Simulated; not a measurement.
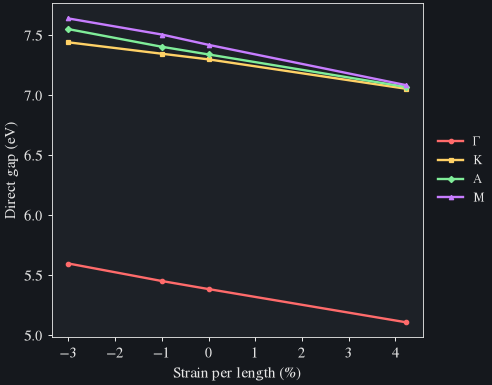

Direct gap at each named k point. The names follow the standardised cell of this lattice; in reduced coordinates of the cell that was run, K is (0.333, 0.333, 0), A is (0, 0, 0.5) and M is (0.5, 0, 0).

System: KF (wurtzite type before relaxing), space group P6_3/mmc (No. 194), 4 atoms in the cell, relaxed with r2SCAN; unstrained, a = 4.485 Å, c = 5.271 Å (hexagonal axes). The cell is strained biaxially in the xy plane; the length along z and the atoms are relaxed again with r2SCAN. Points keep the names and reduced coordinates of the unstrained primitive cell. Method: PBE, built-in PAW set, no spin polarisation, no spin-orbit coupling, 6×6×6 k mesh, 420 eV cutoff.

**How does each gap move from −3 % to +4.23 %?**

Γ falls by 0.49 eV, K falls by 0.39 eV, A falls by 0.48 eV and M falls by 0.56 eV.

**How fast do these gaps move with strain?**

Straight lines through the points have slopes of −67 at Γ, −54 at K, −66 at A and −78 at M (meV for each 1 % of strain).

The values:
| strain | Γ (eV) | K (eV) | A (eV) | M (eV) |
| --- | --- | --- | --- | --- |
| −3 % | 5.60 | 7.44 | 7.55 | 7.64 |
| −1 % | 5.45 | 7.34 | 7.40 | 7.50 |
| 0 % | 5.38 | 7.30 | 7.34 | 7.42 |
| +4.23 % | 5.11 | 7.05 | 7.07 | 7.08 |

LDA, GGA and most meta-GGA functionals understate gaps. The usual form of KF is rocksalt.

Cost: 4 timed runs behind this (PBE single point; inputs of 4 atoms) took 1.2 to 2.1 s of wall time each, on 4 threads of Arm Neoverse N1 or Arm Neoverse V1. Launch command of the longest: `dft run input.yaml --threads 4 --pin off --max-ram 3686MiB --backend cpu --events-out ev --progress --plain --runs-dir out`. The hosts were shared, so the times are rough. The program was a development build.
